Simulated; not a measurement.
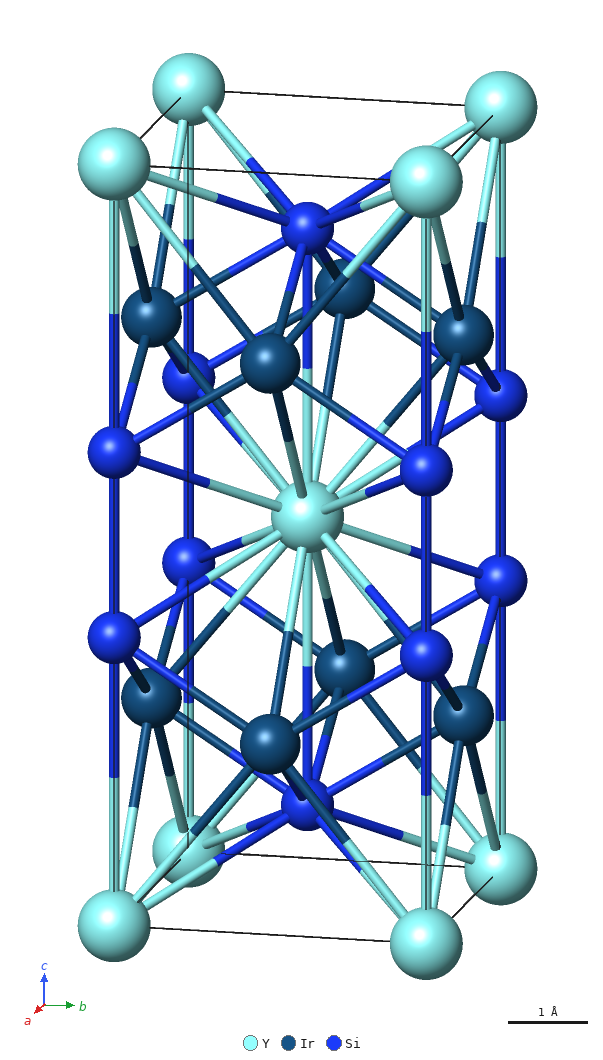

Structure drawing (ball-and-stick), viewed slightly off an axis. Thin lines show the conventional unit cell, with boundary atoms drawn in all their periodic places.

YSi2Ir2, ThCr₂Si₂ type, space group I4/mmm (No. 139), a = 4.081 Å, b = 4.081 Å, c = 9.975 Å, α = 90.00°, β = 90.00°, γ = 90.00°. The model was built from a structure type known for this compound. Earlier steps of the study, as a rule a relaxation of our own, may have changed the cell and positions, so they can lie some per cent off the listed ones. The program was used for an electronic-structure calculation on it.

This one geometry was computed with an electronic-structure code (DFT, plane waves, PAW) at four levels of theory: r2SCAN, PBE with spin-orbit coupling, LDA and PBEsol.

### Which level gives the highest pressure at this volume, and what does that say about its equilibrium volume?

Highest: PBE with spin-orbit coupling (-0.1 GPa), which points to the largest equilibrium volume. Lowest, with the smallest volume: LDA (-8.9 GPa). Levels within 0.5 GPa of each other can't be told apart.

### How does the band gap change with the level of theory?

All levels give a metal.

### Collect the results in a table.

| level | cutoff (eV) | k-mesh of the run's cell | gap (eV) | pressure (GPa) |
| --- | --- | --- | --- | --- |
| r2SCAN | 500 | 10×10×10 | metal | -2.9 |
| PBE with spin-orbit coupling | 420 | 10×10×10 | metal | -0.1 |
| LDA | 420 | 10×10×10 | metal | -8.9 |
| PBEsol | 420 | 10×10×10 | metal | -5.3 |

Gaps are taken on the k-mesh, the band path or extra points of each run.

Wall-clock times with 5 atoms in the input: LDA single point, 5 s; PBEsol single point, 5.3 s; r2SCAN single point, 12 s; PBE single point with spin-orbit coupling, 46 s. They ran on 4 threads of Arm Neoverse V2. Launch command: `dft run input.yaml --threads 4 --pin off --max-ram 7168MiB --backend cpu --events-out ev --progress --plain --runs-dir out`. The times give a sense of scale, and aren't a controlled comparison. The hosts were shared, and the program was a development build.
